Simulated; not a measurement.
# Thickness series of a W/AlN/W junction, part 2 of 7

How fast does the current through W/AlN/W fall with each added layer? Both electrodes are W bcc(001); the barrier is AlN zinc blende(001) (N and N faces). In the first transport cell, after relaxation, the nearest pair of electrode and barrier is W–N at 2.52 Å, at a slant, at the lower face and W–N at 2.52 Å, at a slant, at the upper one. All share a net of side 3.17 Å, which strains the lower electrode by +0.0 % and the barrier by +1.9 %, against typed lattice constants near PBE's. The first steps treat the bulk electrodes alone.

PBE DFT, plane waves, PAW files (the session's first sound run).

So far: The starting structure; The strained electrode.

## (3) Relaxation

System of this step: W/AlN/W. The cell holds 17 atoms: 8 W, 5 N and 4 Al. Its edges and angles: a = 3.170 Å, b = 3.170 Å, c = 36.394 Å, α = 90.0°, β = 90.0°, γ = 90.0°. Vacuum lies along c.

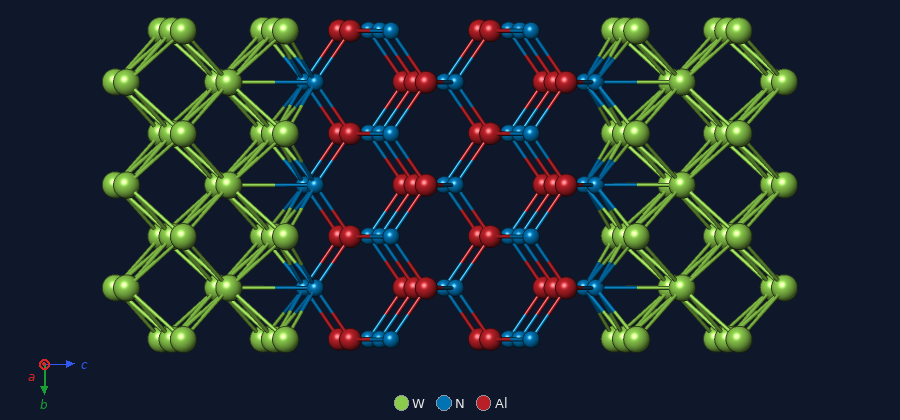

The cell of this step (tungsten green, nitrogen blue, aluminium red). 2×3×1 cells are drawn. Some periodic images of atoms are drawn too.

Tunnelling depends exponentially on distance, so the interfaces are relaxed first. A short slab in vacuum serves: only the barrier and the layers next to it are taken over, and later cells can add or drop layers in the barrier's middle. The dipole correction removes the field that unlike faces would set up across the vacuum.

Contents of input.yaml:

```yaml
crystal:
  lattice:
    - [3.17, 0.0, 0.0]
    - [0.0, 3.17, 0.0]
    - [0.0, 0.0, 36.3937202102]
  atoms:
    - { symbol: W, position: [0.5, 0.5, 0.2198181432] }
    - { symbol: W, position: [0.0, 0.0, 0.2633696128] }
    - { symbol: W, position: [0.5, 0.5, 0.3069210824] }
    - { symbol: W, position: [0.0, 0.0, 0.350472552] }
    - { symbol: "N", position: [0.5, 0.5, 0.3806975467] }
    - { symbol: Al, position: [0.5, 0.0, 0.41052316] }
    - { symbol: "N", position: [0.0, 0.0, 0.4403487734] }
    - { symbol: Al, position: [0.0, 0.5, 0.4701743867] }
    - { symbol: "N", position: [0.5, 0.5, 0.5] }
    - { symbol: Al, position: [0.5, 0.0, 0.5298256133] }
    - { symbol: "N", position: [0.0, 0.0, 0.5596512266] }
    - { symbol: Al, position: [0.0, 0.5, 0.58947684] }
    - { symbol: "N", position: [0.5, 0.5, 0.6193024533] }
    - { symbol: W, position: [0.0, 0.0, 0.649527448] }
    - { symbol: W, position: [0.5, 0.5, 0.6930789176] }
    - { symbol: W, position: [0.0, 0.0, 0.7366303872] }
    - { symbol: W, position: [0.5, 0.5, 0.7801818568] }
kpoints:
  mp_grid: { grid: [8, 8, 1] }
scf:
  occupations: { method: fermi_dirac, width: 0.1 }
  max_iter: 150
hamiltonian:
  xc: pbe
efield:
  axis: 3
  dipole_correction: true
relax:
  f_tol: 0.04
  max_steps: 60
output:
  forces: true
```

The run is started by

```bash
dft run input.yaml --threads 4 --pin off --max-ram 12288MiB --backend cpu --events-out ev --progress --plain --runs-dir out
```

Numbers of over 12 decimals in the logs are rounded to 6 here.

What it wrote:

```text
[...]
Crystal: 17 atoms, lattice volume = 365.717 Å³
Basis set: ecut = 420 eV, 7209 PW (Γ), exchange–correlation on 48×48×500 points (8 copies of the dense FFT grid, shifted against one another)
Bands: 92, of which v1, the nominal top of the filled ones, is band 75 counted from 1 (74 counted from 0)
Symmetry: 4 space group operations
k-points: 25 of 64
[...]
SCF iter   1: F=—  HF=-87148.343385 eV  |F-HF|=—  |Δ(HF+E_count)|=         —  Δρ=7.57e-3  dr2=3.81e-1  ethr=1.77e-3  p=0.000 e·Å  D=1.98e-13 V/Å  ΔV_dip=-0.00 eV  dr2_dipole=8.89e-9  V_vac-E_F(+/−)=4.23/4.23 eV  ⟨swp⟩=8.6  Hψ=11225  notcnv=0
efield: sawtooth ramp at fractional position 0.9500 (placed from the atoms, in the widest stretch of the axis that holds none; the zero of the levels goes with the place), width 0.1000; the density the first Hamiltonian is built on has a dipole p = 0.000 e·Å; the dipole correction subtracts the counter field D = 1.98e-13 V/Å, which shifts the + side's vacuum level by -0.00 eV against the − side's; the planar-averaged density in the ramp window peaks in size at 1.1e-4 e/Å³
[...]
SCF iter   2: F=—  HF=-87148.304974 eV  |F-HF|=—  |Δ(HF+E_count)|=   3.84e-2  Δρ=3.56e-3  dr2=9.95e-2  ethr=2.56e-4  p=0.000 e·Å  D=5.54e-6 V/Å  ΔV_dip=-0.00 eV  dr2_dipole=5.22e-8  V_vac-E_F(+/−)=4.18/4.18 eV  ⟨swp⟩=2.1  Hψ=4064  notcnv=0  defer=2
[...]
SCF iter   6: F=-87148.290386 eV  HF=-87148.290391 eV  |F-HF|=4.61e-6  |Δ(HF+E_count)|=   4.02e-5  Δρ=5.51e-5  dr2=1.83e-5  ethr=2.68e-8  p=0.000 e·Å  D=1.35e-7 V/Å  ΔV_dip=-0.00 eV  dr2_dipole=1.31e-10  V_vac-E_F(+/−)=4.17/4.17 eV  ⟨swp⟩=4.0  Hψ=9537  notcnv=0
WARN: efield: at this solve's end the planar-averaged density reaches 1.16e-5 e/Å³ inside the ramp window [0.9225, 0.0775] (bound 1e-5 e/Å³); the window's nearer edge stands 5.18 Å from this solve's nearest atom along the axis. Its work functions, free energy, forces, stress, dipole, levels and responses can be off, and this figure does not tell by how much. A short vacuum, a low `basis.ecutwfc` or `basis.ecutrho_ratio` and negative occupations (`scf.occupations.method`) can put density there. See the manual's quickstart, § The vacuum guard
SCF 1 converged in 6 iterations: F = -87148.290386 eV  dr2 = 1.83e-5
[...]
relax step   1: F+E_penalty+E_count = -87148.29038629 eV  Δ(F+E_penalty+E_count) = +0.000e0 eV  max|allowed force component| = 1.766e0 eV/Å  Δτ_max = 0.0000 Å  (6 SCF iters, dr2 threshold 4.00e-5 eV, accepted)
[...]
SCF iter   1: F=—  HF=-87148.987583 eV  |F-HF|=—  |Δ(HF+E_count)|=         —  Δρ=1.51e-2  dr2=5.08e0  ethr=3.10e-3  p=0.000 e·Å  D=1.35e-7 V/Å  ΔV_dip=-0.00 eV  dr2_dipole=7.61e-11  V_vac-E_F(+/−)=4.28/4.28 eV  ⟨swp⟩=5.8  Hψ=6232  notcnv=0
efield: sawtooth ramp at fractional position 0.9500 (handed on by an earlier solve), width 0.1000; the density the first Hamiltonian is built on has a dipole p = 0.000 e·Å; the dipole correction subtracts the counter field D = 1.35e-7 V/Å, which shifts the + side's vacuum level by -0.00 eV against the − side's; the planar-averaged density in the ramp window peaks in size at 1.1e-5 e/Å³
[...]
SCF iter   2: F=—  HF=-87148.834136 eV  |F-HF|=—  |Δ(HF+E_count)|=   1.53e-1  Δρ=6.32e-3  dr2=7.16e-1  ethr=3.10e-3  p=0.000 e·Å  D=1.11e-6 V/Å  ΔV_dip=-0.00 eV  dr2_dipole=4.53e-9  V_vac-E_F(+/−)=3.94/3.94 eV  ⟨swp⟩=2.1  Hψ=3135  notcnv=0  defer=2
[...]
SCF iter   7: F=-87148.770864 eV  HF=-87148.770864 eV  |F-HF|=7.92e-8  |Δ(HF+E_count)|=   2.15e-6  Δρ=2.73e-5  dr2=4.04e-6  ethr=4.25e-8  p=-0.000 e·Å  D=-1.82e-7 V/Å  ΔV_dip=0.00 eV  dr2_dipole=3.56e-12  V_vac-E_F(+/−)=4.09/4.09 eV  ⟨swp⟩=4.0  Hψ=6192  notcnv=0
SCF 2 converged in 7 iterations: F = -87148.770864 eV  dr2 = 4.04e-6
relax step   2: F+E_penalty+E_count = -87148.77086397 eV  Δ(F+E_penalty+E_count) = -4.805e-1 eV  max|allowed force component| = 1.400e0 eV/Å  Δτ_max = 0.1968 Å  (7 SCF iters, dr2 threshold 1.00e-4 eV, accepted)
[...]
SCF iter   5: F=-87148.930143 eV  HF=-87148.930158 eV  |F-HF|=1.50e-5  |Δ(HF+E_count)|=   2.18e-5  Δρ=8.59e-5  dr2=3.91e-5  ethr=6.71e-8  p=0.000 e·Å  D=8.34e-8 V/Å  ΔV_dip=-0.00 eV  dr2_dipole=7.09e-13  V_vac-E_F(+/−)=4.09/4.09 eV  ⟨swp⟩=3.6  Hψ=10438  notcnv=0
SCF 3 converged in 5 iterations: F = -87148.930143 eV  dr2 = 3.91e-5
[...]
relax step   3: F+E_penalty+E_count = -87148.93014316 eV  Δ(F+E_penalty+E_count) = -1.593e-1 eV  max|allowed force component| = 3.197e-1 eV/Å  Δτ_max = 0.0983 Å  (5 SCF iters, dr2 threshold 1.00e-4 eV, accepted)
[...]
relax step   4: F+E_penalty+E_count = -87148.93700396 eV  Δ(F+E_penalty+E_count) = -6.861e-3 eV  max|allowed force component| = 1.383e-1 eV/Å  Δτ_max = 0.0267 Å  (7 SCF iters, dr2 threshold 6.39e-6 eV, accepted)
[...]
relax step   5: F+E_penalty+E_count = -87148.94462605 eV  Δ(F+E_penalty+E_count) = -7.622e-3 eV  max|allowed force component| = 4.307e-2 eV/Å  Δτ_max = 0.0192 Å  (8 SCF iters, accepted)
SCF iter   1: F=—  HF=-87148.944937 eV  |F-HF|=—  |Δ(HF+E_count)|=         —  Δρ=5.73e-4  dr2=2.48e-3  ethr=5.11e-5  p=-0.000 e·Å  D=-1.45e-8 V/Å  ΔV_dip=0.00 eV  dr2_dipole=4.46e-12  V_vac-E_F(+/−)=4.07/4.07 eV  ⟨swp⟩=2.0  Hψ=3278  notcnv=0
[...]
SCF iter   7: F=-87148.945094 eV  HF=-87148.945094 eV  |F-HF|=1.92e-8  |Δ(HF+E_count)|=   3.15e-8  Δρ=2.02e-6  dr2=4.32e-8  ethr=6.71e-11  p=-0.000 e·Å  D=-3.38e-9 V/Å  ΔV_dip=0.00 eV  dr2_dipole=6.31e-13  V_vac-E_F(+/−)=4.08/4.08 eV  ⟨swp⟩=5.4  Hψ=8346  notcnv=0
SCF 6 converged in 7 iterations: F = -87148.945094 eV  dr2 = 4.32e-8
relax step   6: F+E_penalty+E_count = -87148.94509370 eV  Δ(F+E_penalty+E_count) = -4.677e-4 eV  max|allowed force component| = 9.067e-3 eV/Å  Δτ_max = 0.0072 Å  (7 SCF iters, accepted)
SCF converged after 7 iterations
Free energy (F): -87148.945094 eV
[...]
Internal energy: -87148.630956 eV  (E = F + TS)
E sigma→0 (E₀):  -87148.788025 eV
Entropy (-TS):   -0.314137 eV (-18.479 meV/atom)
Fermi energy:    8.722055 eV
Dipole field:    D = -0.000001 V/Å  (p = -0.000002 e·Å, saw-weighted, corrected)
Work function:   Φ+ = 4.0773 eV   Φ− = 4.0773 eV
Levels:          The Fermi level and band energies are counted from a zero that moves with the ramp; work functions are not
[...]
--- Forces (eV/Å), atoms counted from 1 ---
  atom   1  W     -0.00000000     0.00000000    -0.00048374
  atom   2  W      0.00000000     0.00000000     0.00090203
  atom   3  W     -0.00000000     0.00000000    -0.00803990
  atom   4  W      0.00000000     0.00000000     0.00906736
  atom   5  N     -0.00000000     0.00000000    -0.00243930
  atom   6  Al     0.00000000     0.00000000     0.00514685
  atom   7  N     -0.00000000     0.00000000    -0.00292680
  atom   8  Al    -0.00000000     0.00000000    -0.00548282
  atom   9  N      0.00000000     0.00000000     0.00000105
  atom  10  Al     0.00000000     0.00000000     0.00548334
  atom  11  N      0.00000000     0.00000000     0.00292579
  atom  12  Al    -0.00000000     0.00000000    -0.00514695
  atom  13  N      0.00000000     0.00000000     0.00243874
  atom  14  W     -0.00000000     0.00000000    -0.00906669
  atom  15  W      0.00000000     0.00000000     0.00803893
  atom  16  W     -0.00000000     0.00000000    -0.00090177
  atom  17  W      0.00000000     0.00000000     0.00048409
  max |Σ_I F_I| component: 2.10e-7 eV/Å
--- Relaxed structure (6 steps of the walk, 6 accepted, 0 SCFs on fresh bases) ---
  F+E_penalty+E_count = -87148.94509370 eV   max|allowed force component| = 9.067e-3 eV/Å
  atoms:
    - { symbol: W, position: [0.500000, 0.500000, 0.222411] }
    - { symbol: W, position: [-5.520604662558462e-18, 0.0, 0.260482] }
    - { symbol: W, position: [0.500000, 0.500000, 0.305583] }
    - { symbol: W, position: [-7.961884625460526e-18, 0.0, 0.346308] }
    - { symbol: N, position: [0.500000, 0.500000, 0.378003] }
    - { symbol: Al, position: [0.500000, 0.0, 0.410710] }
    - { symbol: N, position: [8.23031137759764e-19, 0.0, 0.440779] }
    - { symbol: Al, position: [5.396456745473924e-19, 0.500000, 0.470457] }
    - { symbol: N, position: [0.500000, 0.500000, 0.500000] }
    - { symbol: Al, position: [0.500000, 0.0, 0.529543] }
    - { symbol: N, position: [-8.23029141542763e-19, 0.0, 0.559221] }
    - { symbol: Al, position: [-3.5698063832697827e-19, 0.500000, 0.589290] }
    - { symbol: N, position: [0.500000, 0.500000, 0.621997] }
    - { symbol: W, position: [7.961883281773106e-18, 0.0, 0.653692] }
    - { symbol: W, position: [0.500000, 0.500000, 0.694417] }
    - { symbol: W, position: [5.520605562572183e-18, 0.0, 0.739518] }
    - { symbol: W, position: [0.500000, 0.500000, 0.777589] }
```

The job ended after 47 s (4 threads of Intel Xeon Platinum 8559C (Emerald Rapids), shared host; peak memory 1.4 GiB; 3.1 min of CPU time).

This run has no spin polarisation although its electron count is odd.

Relaxation path:

```csv
step,energy less that of the first step (eV),largest force component (eV/Å)
1,0.0000,1.7656
2,-0.4805,1.3996
3,-0.6398,0.3197
4,-0.6466,0.1383
5,-0.6542,0.0431
6,-0.6547,0.0091
```

Forces are held to the 4 operations that the run works with; a distortion that breaks them can't arise in this run.

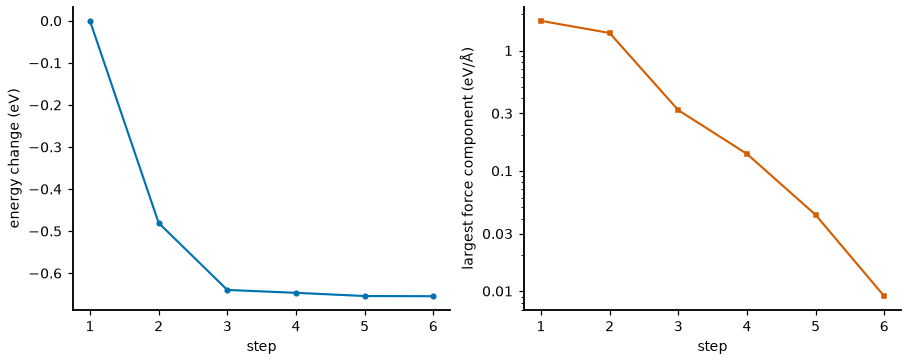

Energy and largest force along the relaxation.

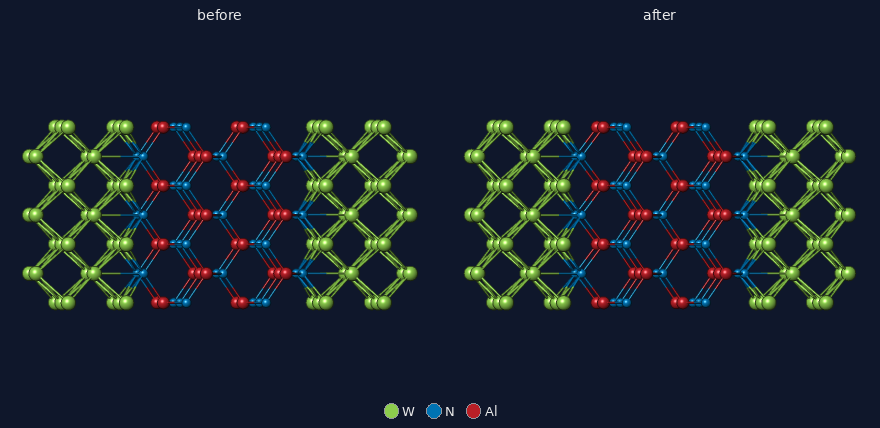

The structure before and after the relaxation, drawn at the same scale.

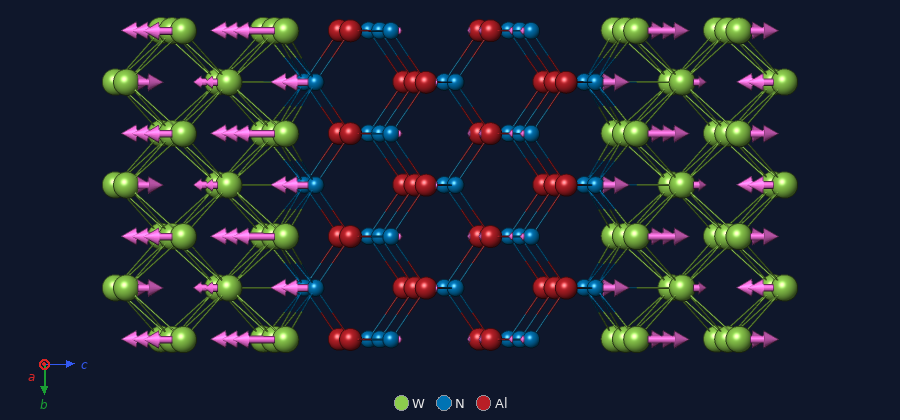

Displacements in the relaxation, exaggerated; the longest in the cell stands for 0.15 Å. 2×3×1 cells are drawn. Some periodic images of atoms are drawn too.

The atoms that moved most (Å):

```csv
atom,dx,dy,dz,length
W4,0.000,0.000,-0.152,0.152
W14,0.000,0.000,0.152,0.152
W16,0.000,0.000,0.105,0.105
W2,0.000,0.000,-0.105,0.105
N5,0.000,0.000,-0.098,0.098
N13,0.000,0.000,0.098,0.098
W1,0.000,0.000,0.094,0.094
W17,0.000,0.000,-0.094,0.094
```

Numbers from this step:

* free energy: -87148.9451 eV
* Fermi energy: 8.722 eV

The largest force component on a free atom ends at 0.0091 eV/Å. At one or more of this run's solves the program warned of density in the dipole ramp over its bound, where dipole, forces and levels can be off.

[end of part 2 of 7]

[Logs are printed without paths, hosts, clocks, repeated set-up lines and the standing remarks that a program may print on its own settings, such as how far it seeks lower states.]

[Hosts, paths, dates, database ids (printed as entryN), source tags and the programs' standing remarks are cut or masked in the printed files.]
